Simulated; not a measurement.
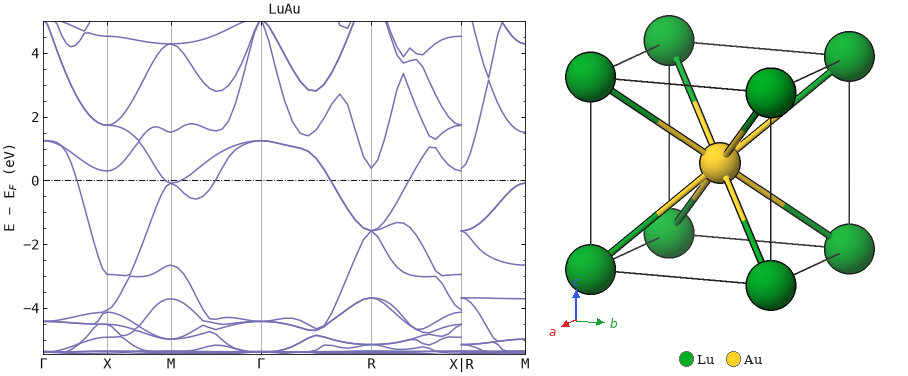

Band structure of LuAu, space group Pm-3m, 2 atoms in the cell, CsCl type, beside the structure. Computed with an electronic-structure code: DFT PBE, scalar-relativistic, plane waves, PAW, no spin polarisation, 10×10×10 k mesh. Energies are counted from the Fermi level.

A metal: 2 bands cross the Fermi level along this path. At Γ the nearest levels lie 4.42 eV below and 1.25 eV above the Fermi level.

Spin-orbit coupling is left out, which matters for Au and Lu.

Run time: the PBE single point behind this (2 atoms in its input) needed 13 s of wall time on 2 threads of Arm Neoverse V1, with a peak memory of 0.39 GiB. The host was shared, so the time is rough. The program was a development build.
